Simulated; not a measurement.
## Geometry relaxation, with input and output: GaSb (part 1 of 3)

System: GaSb (20 atoms in the cell).
Method: DFT PBE, scalar-relativistic, plane waves, PAW, no spin polarisation.

It belongs to a series of runs on one base structure; here: (5,5) tube. Figures and captions count atoms from 1; the log counts them from 0 in places.

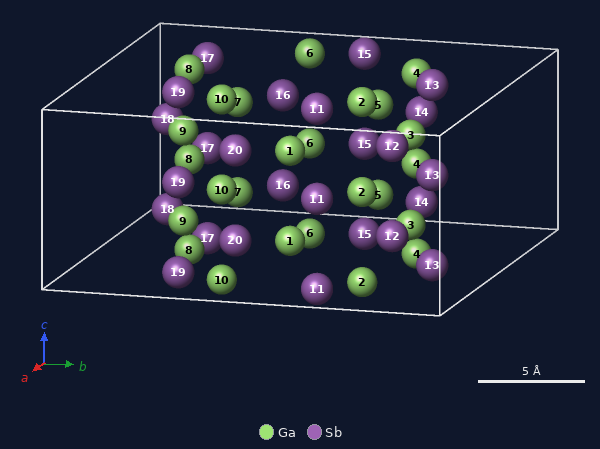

**Figure 1.** The starting structure (spheres-only view of the 2 repeat of the cell, with the vacuum cut short, seen slightly off an axis; atoms are numbered from 1 in the order of the input).

**Results in brief**

| quantity | value |
| --- | --- |
| outcome | converged |
| electrons treated | 280 |
| free energy | −102671.9742 eV |
| Fermi energy | −0.768 eV |
| gap on the k-point mesh | 0.97 eV |
| final volume | 1952.03 Å³ |
| largest force (length of the vector) at the end | 0.010 eV/Å |
| hardware | 4 threads of Arm Neoverse V1, 24 GiB of memory available, shared host |
| wall time | 4.8 min (CPU time 19 min) |
| peak memory | 6.5 GiB |

**Remarks**

Warnings of the run: the exchange-correlation potential is rough where the density is thin.

**Input file**
```yaml
crystal:
  lattice:
    - [21.0, 0.0, 0.0]
    - [0.0, 21.5, 0.0]
    - [0.0, 0.0, 4.3757281186]
  atoms:
    - { symbol: Ga, position: [0.7646962876, 0.5549544925, 0.5] }
    - { symbol: Ga, position: [0.6810732729, 0.6964254466, 0.0] }
    - { symbol: Ga, position: [0.5282864224, 0.7628685564, 0.5] }
    - { symbol: Ga, position: [0.36469512, 0.7289048122, 0.0] }
    - { symbol: Ga, position: [0.2527856829, 0.6075072099, 0.5] }
    - { symbol: Ga, position: [0.2353037124, 0.4450455075, 0.0] }
    - { symbol: Ga, position: [0.3189267271, 0.3035745534, 0.5] }
    - { symbol: Ga, position: [0.4717135776, 0.2371314436, 0.0] }
    - { symbol: Ga, position: [0.63530488, 0.2710951878, 0.5] }
    - { symbol: Ga, position: [0.7472143171, 0.3924927901, 0.0] }
    - { symbol: Sb, position: [0.7775230073, 0.6206876873, 0.0] }
    - { symbol: Sb, position: [0.6518933759, 0.7569687411, 0.5] }
    - { symbol: Sb, position: [0.4682456377, 0.7950964698, 0.0] }
    - { symbol: Sb, position: [0.2967269865, 0.7205073771, 0.5] }
    - { symbol: Sb, position: [0.2028517175, 0.561691961, 0.0] }
    - { symbol: Sb, position: [0.2224769927, 0.3793123127, 0.5] }
    - { symbol: Sb, position: [0.3481066241, 0.2430312589, 0.0] }
    - { symbol: Sb, position: [0.5317543623, 0.2049035302, 0.5] }
    - { symbol: Sb, position: [0.7032730135, 0.2794926229, 0.0] }
    - { symbol: Sb, position: [0.7971482825, 0.438308039, 0.5] }
basis:
  ecutwfc: 420
kpoints:
  mp_grid: { grid: [1, 1, 11] }
hamiltonian:
  xc: pbe
scf:
  occupations: { method: gaussian, width: 0.05 }
output:
  forces: true
  stress: true
  eigenvalues: true
  populations: true
  write_density: true
  write_potential: true
  elf: true
  volumetric_format: npy
relax:
  adjacent_minimum: "off"
  f_tol: 0.02
  max_steps: 45
  cell: { fix: [a, b, alpha, beta, gamma], stress_tol: 0.03 }
```

Command:
```bash
dft run input.yaml --threads 4 --pin off --max-ram 11264MiB --backend cpu --events-out ev --progress --plain --runs-dir out
```

**Output**
```
Engine: dft, aarch64-unknown-linux-gnu
Pseudopotentials: kind: paw
Pseudopotential: Ga, paw, valence charge 13, recommended cutoff 420 eV (normal), Ga.paw
Pseudopotential: Sb, paw, valence charge 15, recommended cutoff 420 eV (normal), Sb.paw
Functional definition: PBE
  parameter kappa = 0.804
  parameter beta = 0.06672455060314922
  exchange = pbe_x(kappa = kappa, mu = beta*pi^2/3)
  correlation = pbe_c(beta = beta)
Crystal: 20 atoms, lattice volume = 1975.641 Å³
Basis set: ecut = 420 eV, 38643 PW (Γ), exchange–correlation on 288×288×60 points (8 copies of the dense FFT grid, shifted against one another)
Bands: 168, of which v1, the nominal top of the filled ones, is band 140 counted from 1 (139 counted from 0)
Symmetry: 4 space group operations
Space group: P21/m (ITA 11), of the structure as read, at distance tolerance 1.3e-4 Å
k-points: 6 of 11
Non-local potential: Ga, projectors of the file, l = 0: 2, l = 1: 2, l = 2: 3, l = 3: 1
Non-local potential: Sb, projectors of the file, l = 0: 2, l = 1: 2, l = 2: 2, l = 3: 2
PAW form: soft (Blöchl's): semilocal exchange-correlation on the pseudo side does not see the compensation charge
PAW one-centre angular grid: Ga, 590 points (default); XC on 64 Gauss nodes
PAW one-centre angular grid: Sb, 590 points (default); XC on 64 Gauss nodes
Initial density: superposition of atomic densities (neutral atoms: chi_scale 0, normalization atom), corrected by the library's trained network
Initial wavefunctions: pseudopotential atomic-orbital guess
Functional: x = pbe(κ = 0.804, μ = 0.2195149727645171), c = pbe(β = 0.06672455060314922)
SCF iter   1: F=—  HF=-102671.873678 eV  |F-HF|=—  |Δ(HF+E_count)|=         —  Δρ=1.29e-3  dr2=8.18e-2  ethr=1.77e-3  ⟨swp⟩=7.0  Hψ=3980  notcnv=0  defer=13
preconditioner: auto → Resta (q_TF=auto, 1.970 Å⁻¹)  ε∞=1.7  [insulator: Δε(μ)=1.039 eV  Ē_g=13.023 eV  σ=0.050 eV  W_gap=1.00  n_scr=278 (ndim 8)  ℏωp=11.2 eV  f_vac=0.632  D(μ)=0.00/eV (n_scr^D=0)  ε∞_Penn≈1.7  vacuum switching on, ρ_ref=1.2e-2 e/Å³]
SCF iter   2: F=—  HF=-102671.868125 eV  |F-HF|=—  |Δ(HF+E_count)|=   5.55e-3  Δρ=7.94e-4  dr2=2.45e-2  ethr=2.92e-5  ⟨swp⟩=3.0  Hψ=2262  notcnv=0  defer=115
SCF iter   3: F=—  HF=-102671.872701 eV  |F-HF|=—  |Δ(HF+E_count)|=   4.58e-3  Δρ=3.83e-4  dr2=1.08e-2  ethr=8.74e-6  ⟨swp⟩=2.3  Hψ=1601  notcnv=0  defer=115
SCF iter   4: F=—  HF=-102671.874877 eV  |F-HF|=—  |Δ(HF+E_count)|=   2.18e-3  Δρ=1.11e-4  dr2=2.51e-4  ethr=3.85e-6  ⟨swp⟩=2.0  Hψ=1041  notcnv=0  defer=115
SCF iter   5: F=—  HF=-102671.874997 eV  |F-HF|=—  |Δ(HF+E_count)|=   1.20e-4  Δρ=4.16e-5  dr2=6.19e-5  ethr=8.96e-8  ⟨swp⟩=2.0  Hψ=1685  notcnv=0  defer=115
SCF iter   6: F=—  HF=-102671.875125 eV  |F-HF|=—  |Δ(HF+E_count)|=   1.28e-4  Δρ=2.37e-5  dr2=1.12e-4  ethr=2.21e-8  ⟨swp⟩=2.0  Hψ=1481  notcnv=0  defer=123
SCF iter   7: F=—  HF=-102671.875115 eV  |F-HF|=—  |Δ(HF+E_count)|=   9.18e-6  Δρ=1.05e-5  dr2=8.79e-6  ethr=2.21e-8  ⟨swp⟩=2.0  Hψ=1071  notcnv=0  defer=125
SCF iter   8: F=—  HF=-102671.875120 eV  |F-HF|=—  |Δ(HF+E_count)|=   4.92e-6  Δρ=4.17e-6  dr2=1.60e-6  ethr=3.14e-9  ⟨swp⟩=2.8  Hψ=1499  notcnv=0  defer=127
SCF iter   9: F=—  HF=-102671.875121 eV  |F-HF|=—  |Δ(HF+E_count)|=   8.90e-7  Δρ=2.02e-6  dr2=2.89e-7  ethr=5.71e-10  ⟨swp⟩=2.0  Hψ=1042  notcnv=0  defer=127
SCF iter  10: F=-102671.875121 eV  HF=-102671.875121 eV  |F-HF|=3.96e-8  |Δ(HF+E_count)|=   1.42e-7  Δρ=8.56e-7  dr2=1.51e-8  ethr=3.57e-11  ⟨swp⟩=20.0  Hψ=8041  notcnv=0
SCF 1 converged in 10 iterations: F = -102671.875121 eV  dr2 = 1.51e-8
  greatest PAW one-centre occupation: 0.995 electrons in one spin orbital (limit 2), on the Sb atom at site 15 (counted from 0), in its partial waves of l = 2
relax step   1: F+E_penalty+E_count = -102671.87512143 eV  Δ(F+E_penalty+E_count) = +0.000e0 eV  max|allowed force component| = 2.234e-1 eV/Å  Δτ_max = 0.0000 Å  P = +0.149 GPa  Ω = 1975.641 Å³  fix = [a, b, alpha, beta, gamma]  reactions: a +0.278, b +0.278 GPa; gamma -0.000 GPa/rad  (10 SCF iters, dr2 threshold 1.00e-7 eV, accepted)
Crystal: 20 atoms, lattice volume = 1932.528 Å³
Basis set: ecut = 420 eV, 37727 PW (Γ), exchange–correlation on 288×288×60 points (8 copies of the dense FFT grid, shifted against one another)
Initial density: handed on by an earlier stage of this run
Initial wavefunctions: those handed on with the density
iter 1 solved again at ethr=1.29e-4 eV; its pass at ethr=3.10e-3 eV (dr2=3.62e-1 eV) is discarded
SCF iter   1: F=—  HF=-102671.959750 eV  |F-HF|=—  |Δ(HF+E_count)|=         —  Δρ=4.09e-3  dr2=3.77e-1  ethr=1.29e-4  ⟨swp⟩=4.3  Hψ=4993  notcnv=0
preconditioner: auto → Resta (q_TF=auto, 1.977 Å⁻¹)  ε∞=1.8  [insulator: Δε(μ)=0.934 eV  Ē_g=12.944 eV  σ=0.050 eV  W_gap=1.00  n_scr=270 (ndim 8)  ℏωp=11.3 eV  f_vac=0.617  D(μ)=0.00/eV (n_scr^D=0)  ε∞_Penn≈1.8  vacuum switching on, ρ_ref=1.2e-2 e/Å³]
SCF iter   2: F=—  HF=-102671.917382 eV  |F-HF|=—  |Δ(HF+E_count)|=   4.24e-2  Δρ=1.93e-3  dr2=1.11e-1  ethr=1.29e-4  ⟨swp⟩=5.0  Hψ=2183  notcnv=0  defer=22
SCF iter   3: F=—  HF=-102671.907221 eV  |F-HF|=—  |Δ(HF+E_count)|=   1.02e-2  Δρ=1.23e-3  dr2=2.67e-2  ethr=3.97e-5  ⟨swp⟩=2.7  Hψ=1243  notcnv=0  defer=46
SCF iter   4: F=—  HF=-102671.907831 eV  |F-HF|=—  |Δ(HF+E_count)|=   6.10e-4  Δρ=5.19e-4  dr2=4.12e-3  ethr=9.54e-6  ⟨swp⟩=1.8  Hψ=1093  notcnv=0  defer=46
SCF iter   5: F=—  HF=-102671.908228 eV  |F-HF|=—  |Δ(HF+E_count)|=   3.97e-4  Δρ=1.31e-4  dr2=2.85e-4  ethr=1.47e-6  ⟨swp⟩=2.0  Hψ=1447  notcnv=0  defer=46
SCF iter   6: F=—  HF=-102671.908370 eV  |F-HF|=—  |Δ(HF+E_count)|=   1.43e-4  Δρ=2.66e-5  dr2=2.46e-5  ethr=1.02e-7  ⟨swp⟩=2.0  Hψ=1486  notcnv=0  defer=63
SCF iter   7: F=—  HF=-102671.908384 eV  |F-HF|=—  |Δ(HF+E_count)|=   1.40e-5  Δρ=1.52e-5  dr2=4.68e-5  ethr=8.79e-9  ⟨swp⟩=3.0  Hψ=1766  notcnv=0  defer=63
iter 8 did not close the SCF: its close was put off until two iterations running show no level that it waits for move by more than its bar (scf_convergence_deferred on its scf_iter line)
SCF iter   8: F=-102671.908380 eV  HF=-102671.908380 eV  |F-HF|=1.53e-7  |Δ(HF+E_count)|=   4.88e-6  Δρ=4.50e-6  dr2=5.34e-7  ethr=7.14e-10  ⟨swp⟩=18.7  Hψ=9775  notcnv=0
SCF iter   9: F=-102671.908379 eV  HF=-102671.908380 eV  |F-HF|=6.65e-7  |Δ(HF+E_count)|=   5.04e-7  Δρ=2.09e-6  dr2=7.73e-7  ethr=1.91e-10  ⟨swp⟩=9.0  Hψ=7214  notcnv=0
SCF 2 converged in 9 iterations: F = -102671.908379 eV  dr2 = 7.73e-7
  greatest PAW one-centre occupation: 0.995 electrons in one spin orbital (limit 2), on the Sb atom at site 16 (counted from 0), in its partial waves of l = 2
relax step   2: F+E_penalty+E_count = -102671.90837939 eV  Δ(F+E_penalty+E_count) = -3.326e-2 eV  max|allowed force component| = 2.111e-1 eV/Å  Δτ_max = 0.1812 Å  P = -0.102 GPa  Ω = 1932.528 Å³  energy of the carried Pulay correction = +2.636e-3 eV  fix = [a, b, alpha, beta, gamma]  reactions: a -0.179, b -0.178 GPa; gamma -0.000 GPa/rad  (9 SCF iters, dr2 threshold 2.00e-6 eV, accepted)
Crystal: 20 atoms, lattice volume = 1952.028 Å³
Basis set: ecut = 420 eV, 38099 PW (Γ), exchange–correlation on 288×288×60 points (8 copies of the dense FFT grid, shifted against one another)
iter 1 solved again at ethr=2.04e-5 eV; its pass at ethr=3.10e-3 eV (dr2=5.70e-2 eV) is discarded
SCF iter   1: F=—  HF=-102671.986766 eV  |F-HF|=—  |Δ(HF+E_count)|=         —  Δρ=1.58e-3  dr2=5.89e-2  ethr=2.04e-5  ⟨swp⟩=3.2  Hψ=4723  notcnv=0
preconditioner: auto → Resta (q_TF=auto, 1.974 Å⁻¹)  ε∞=1.8  [insulator: Δε(μ)=0.958 eV  Ē_g=12.971 eV  σ=0.050 eV  W_gap=1.00  n_scr=278 (ndim 8)  ℏωp=11.3 eV  f_vac=0.626  D(μ)=0.00/eV (n_scr^D=0)  ε∞_Penn≈1.8  vacuum switching on, ρ_ref=1.2e-2 e/Å³]
SCF iter   2: F=—  HF=-102671.977890 eV  |F-HF|=—  |Δ(HF+E_count)|=   8.88e-3  Δρ=7.45e-4  dr2=1.66e-2  ethr=2.04e-5  ⟨swp⟩=4.5  Hψ=1757  notcnv=0
SCF iter   3: F=—  HF=-102671.976010 eV  |F-HF|=—  |Δ(HF+E_count)|=   1.88e-3  Δρ=4.69e-4  dr2=4.78e-3  ethr=5.94e-6  ⟨swp⟩=2.0  Hψ=1189  notcnv=0  defer=3
SCF iter   4: F=—  HF=-102671.975601 eV  |F-HF|=—  |Δ(HF+E_count)|=   4.10e-4  Δρ=9.32e-5  dr2=1.11e-4  ethr=1.71e-6  ⟨swp⟩=2.2  Hψ=1244  notcnv=0  defer=3
SCF iter   5: F=—  HF=-102671.975756 eV  |F-HF|=—  |Δ(HF+E_count)|=   1.55e-4  Δρ=3.12e-5  dr2=1.79e-5  ethr=3.97e-8  ⟨swp⟩=2.0  Hψ=1513  notcnv=0  defer=3
SCF iter   6: F=—  HF=-102671.975753 eV  |F-HF|=—  |Δ(HF+E_count)|=   3.32e-6  Δρ=9.41e-6  dr2=4.47e-6  ethr=6.38e-9  ⟨swp⟩=2.0  Hψ=1515  notcnv=0  defer=3
SCF iter   7: F=—  HF=-102671.975754 eV  |F-HF|=—  |Δ(HF+E_count)|=   1.07e-6  Δρ=5.57e-6  dr2=4.59e-6  ethr=7.14e-10  ⟨swp⟩=17.2  Hψ=8637  notcnv=0
iter 8 did not close the SCF: its close was put off until two iterations running show no level that it waits for move by more than its bar (scf_convergence_deferred on its scf_iter line)
SCF iter   8: F=-102671.975753 eV  HF=-102671.975753 eV  |F-HF|=4.40e-7  |Δ(HF+E_count)|=   3.26e-7  Δρ=2.89e-6  dr2=6.57e-7  ethr=7.14e-10  ⟨swp⟩=9.5  Hψ=6681  notcnv=0
SCF iter   9: F=-102671.975753 eV  HF=-102671.975753 eV  |F-HF|=1.15e-7  |Δ(HF+E_count)|=   2.82e-8  Δρ=1.26e-6  dr2=1.56e-7  ethr=2.35e-10  ⟨swp⟩=8.7  Hψ=6445  notcnv=0
SCF 3 converged in 9 iterations: F = -102671.975753 eV  dr2 = 1.56e-7
  greatest PAW one-centre occupation: 0.995 electrons in one spin orbital (limit 2), on the Sb atom at site 18 (counted from 0), in its partial waves of l = 2
relax step   3: F+E_penalty+E_count = -102671.97575335 eV  Δ(F+E_penalty+E_count) = -6.737e-2 eV  max|allowed force component| = 9.376e-3 eV/Å  Δτ_max = 0.0704 Å  P = -0.006 GPa  Ω = 1952.028 Å³  energy of the carried Pulay correction = +1.437e-3 eV  fix = [a, b, alpha, beta, gamma]  reactions: a -0.002, b -0.002 GPa; gamma -0.000 GPa/rad  (9 SCF iters, dr2 threshold 2.00e-6 eV, accepted)
Initial wavefunctions: pseudopotential atomic-orbital guess (no wavefunctions were taken with the density)
iter 1 solved again at ethr=4.07e-7 eV; its pass at ethr=3.10e-3 eV (dr2=1.14e-3 eV) is discarded
SCF iter   1: F=—  HF=-102671.974106 eV  |F-HF|=—  |Δ(HF+E_count)|=         —  Δρ=8.11e-6  dr2=4.45e-7  ethr=4.07e-7  ⟨swp⟩=4.0  Hψ=6787  notcnv=0
eigensolver tolerance schedule: the retry pair's looser diagonalisation over-reported the residual by 2561.04 of it (diagonalisation noise at 0.51 of the residual, at the tolerance the schedule requests for it); recorded, not acted on — ethr = c·dr2/N_el stays at c = 1.0e-1
preconditioner: auto → Resta (q_TF=auto, 1.974 Å⁻¹)  ε∞=1.8  [insulator: Δε(μ)=0.966 eV  Ē_g=12.978 eV  σ=0.050 eV  W_gap=1.00  n_scr=278 (ndim 8)  ℏωp=11.3 eV  f_vac=0.624  D(μ)=0.00/eV (n_scr^D=0)  ε∞_Penn≈1.8  vacuum switching on, ρ_ref=1.2e-2 e/Å³]
SCF iter   2: F=—  HF=-102671.974247 eV  |F-HF|=—  |Δ(HF+E_count)|=   1.40e-4  Δρ=5.95e-6  dr2=4.73e-7  ethr=1.59e-10  ⟨swp⟩=3.5  Hψ=2629  notcnv=0
SCF iter   3: F=—  HF=-102671.974247 eV  |F-HF|=—  |Δ(HF+E_count)|=   1.66e-7  Δρ=2.56e-6  dr2=6.58e-7  ethr=1.59e-10  ⟨swp⟩=3.0  Hψ=1825  notcnv=0
SCF iter   4: F=—  HF=-102671.974247 eV  |F-HF|=—  |Δ(HF+E_count)|=   5.76e-8  Δρ=7.70e-7  dr2=5.97e-8  ethr=1.59e-10  ⟨swp⟩=2.0  Hψ=1119  notcnv=0
SCF iter   5: F=—  HF=-102671.974247 eV  |F-HF|=—  |Δ(HF+E_count)|=   6.17e-9  Δρ=2.75e-7  dr2=2.59e-9  ethr=2.13e-11  ⟨swp⟩=2.2  Hψ=1153  notcnv=0
SCF iter   6: F=—  HF=-102671.974247 eV  |F-HF|=—  |Δ(HF+E_count)|=    0.00e0  Δρ=1.52e-7  dr2=3.50e-10  ethr=1.00e-12  ⟨swp⟩=2.0  Hψ=1180  notcnv=0
SCF iter   7: F=-102671.974247 eV  HF=-102671.974247 eV  |F-HF|=8.73e-11  |Δ(HF+E_count)|=  2.33e-10  Δρ=4.89e-8  dr2=3.59e-11  ethr=1.00e-12  ⟨swp⟩=8.8  Hψ=5510  notcnv=0
SCF 4 converged in 7 iterations: F = -102671.974247 eV  dr2 = 3.59e-11
relax step   4: F+E_penalty+E_count = -102671.97424670 eV  Δ(F+E_penalty+E_count) = +1.507e-3 eV  max|allowed force component| = 9.424e-3 eV/Å  Δτ_max = 0.0000 Å  P = -0.006 GPa  Ω = 1952.028 Å³  fix = [a, b, alpha, beta, gamma]  reactions: a -0.002, b -0.002 GPa; gamma -0.000 GPa/rad  stress off target by 1.41e-2 GPa on what of the cell is left free  SCF on the basis re-selected at this cell (its energy is not comparable with the rows above)  (7 SCF iters)
```

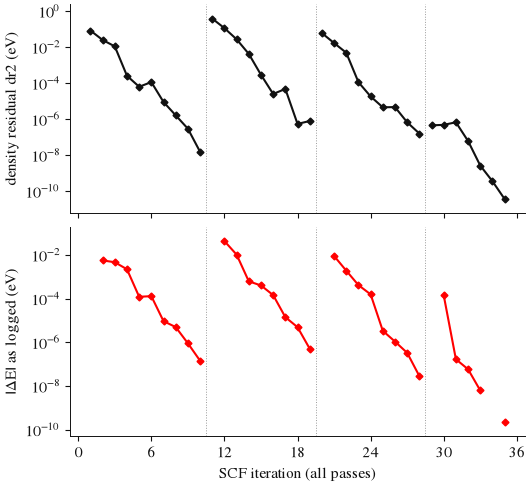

**Figure 2.** Convergence of the self-consistent field: density residual dr2 and size of the energy change against the SCF iteration. The dotted lines part the SCF passes of the relaxation: geometry steps, rejected trials and re-solves on a re-selected basis. The passes take 10, 9, 9 and 7 iterations.

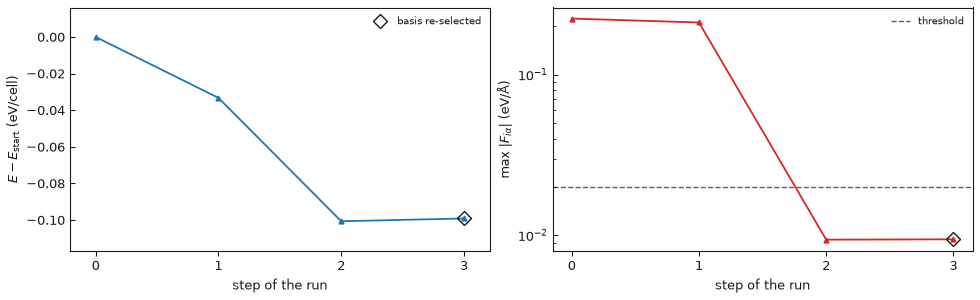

**Figure 3.** Progress of the relaxation, step by step (the first geometry is step 0 here and step 1 in the log).
